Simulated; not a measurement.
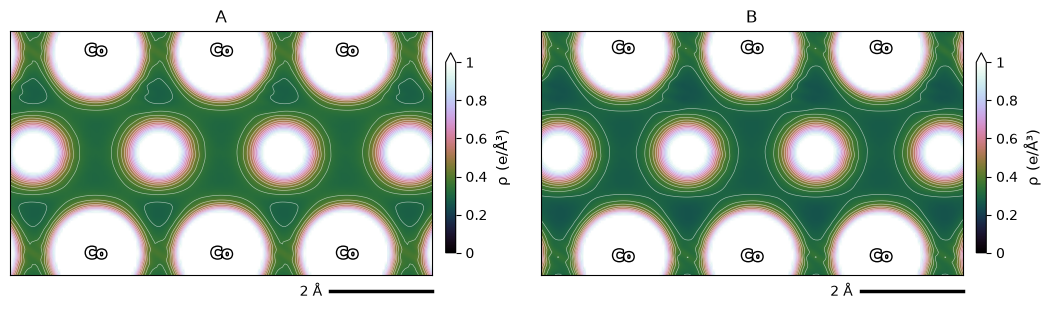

Co. The valence electron density of two cells that differ in size, on the (101̄) plane of each (indices in the axes of the calculation cell), at one length scale and on one colour scale: B has 11.2 Å³ an atom and A 10.4.

These are results of DFT, PBEsol, plane waves (420 eV) with PAW, scalar-relativistic, not measurements.

### What does the compression do to the bonding and the properties?

From the larger cell to the smaller, one Co–Co contact goes from 2.52 to 2.46 Å, and the density at its midpoint from 0.35 to 0.38 e/Å³.

Time and hardware: of two timed runs behind this (inputs of 2 atoms), the shorter took 57 s of wall time and the longer 1.8 min, on 2 threads of Arm Neoverse V1. The hosts were shared, so the times are rough. The program was a development build.
